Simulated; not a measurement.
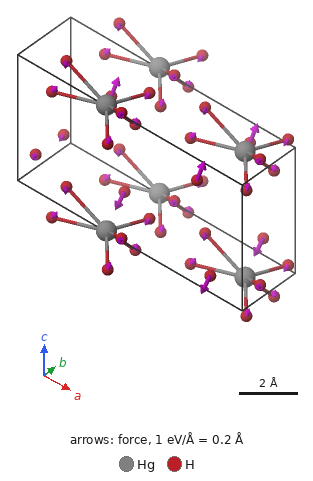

Starting geometry of a crystal of HgH8 (a generated structure, set up in Cm) (coarse preliminary run) with the computed forces as purple arrows. Style: ball-and-stick. Shown: the conventional cell (2 times the calculation's cell), slightly off an axis. Lengths and directions refer to the drawn axes.

The calculation used an electronic-structure code, DFT PBE, scalar-relativistic, plane waves, PAW. (plane-wave cutoff 420 eV; k-point mesh 4 × 4 × 4; occupations gaussian; smearing width 0.1 eV; no spin polarisation; cell and atoms relaxed; force threshold 0.04 eV/Å; at most 70 steps)

Q: Is this structure relaxed? If not, where do the atoms go?

A: It isn't relaxed: the largest force vector, on an H atom, is 3.89 eV/Å. The final displacements follow the starting forces only in part (cosine between the two patterns 0.31). After 37 accepted moves (43 points after the start) the energy has fallen by 959 meV per atom. Largest force component: 3.9 eV/Å at the start, 0.02 eV/Å at the end. The pressure goes from −8.28 to 0.06 GPa. The line search rejected the trial steps at points 2, 14, 25, 33 of the run, counted from 0. At 2 points the geometry stayed and the basis and grid were re-selected for the new cell (energy shift of 7.3 meV per atom at most each time). The largest moves relative to the cell, 2.08 Å, are those of Hg and H atoms. Largest moves by element: Hg 2.08 Å, H 2.07 Å. Cell: a 9.217 → 11.271 Å (+22.3 %), b 6.392 → 7.503 Å (+17.4 %), c 4.516 → 5.188 Å (+14.9 %), β 116.8° → 115.6°. Volume +66.6 %. Among the contacts that change: H–Hg 2.026 → 4.324 Å, H–Hg 2.088 → 4.286 Å, H–Hg 2.003 → 4.020 Å, H–Hg 2.027 → 3.312 Å. New near contacts form: H–H (1.22 → 0.75 Å), H–H (1.25 → 0.75 Å), H–H (1.26 → 0.75 Å). Near contacts open: H–Hg (2.00 → 4.02 Å). The space group stays Cm (No. 8). Cost: 3.2 min on 1 thread of AMD EPYC 7B13 (Zen 3), on a shared host, peak memory 0.48 GiB.
